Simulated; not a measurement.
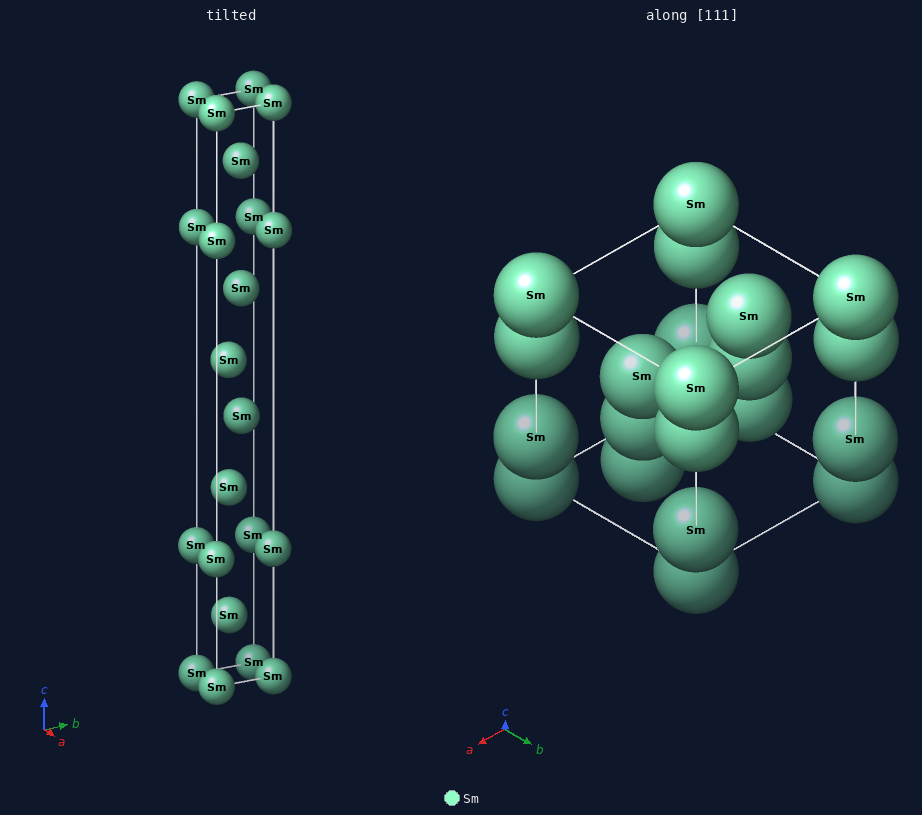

Drawn in the spheres-only manner and seen slightly off an axis and along [111]. Atoms at the boundary of the drawn cell (a repeat of the simulation cell) (the box) are drawn once for each face, edge or corner they touch.

The element is samarium. Strictly the space group is C2/m (No. 12, within 0.01 Å). It is a distorted form of a rhombohedral (trigonal R) structure, space group R-3m (No. 166) within 0.25 Å: α-samarium (9R) type. The cell holds nine atoms. The neighbours of Sm are twelve Sm.

The cell started as a structure type known for this element. It was relaxed at fixed volume with the program, DFT PBE+U, scalar-relativistic, plane waves, PAW.

Run time: the PBE+U fixed-volume relaxation behind this (3 atoms in its input) took 2.3 min on 4 threads (processor not recorded). The program was a development build.
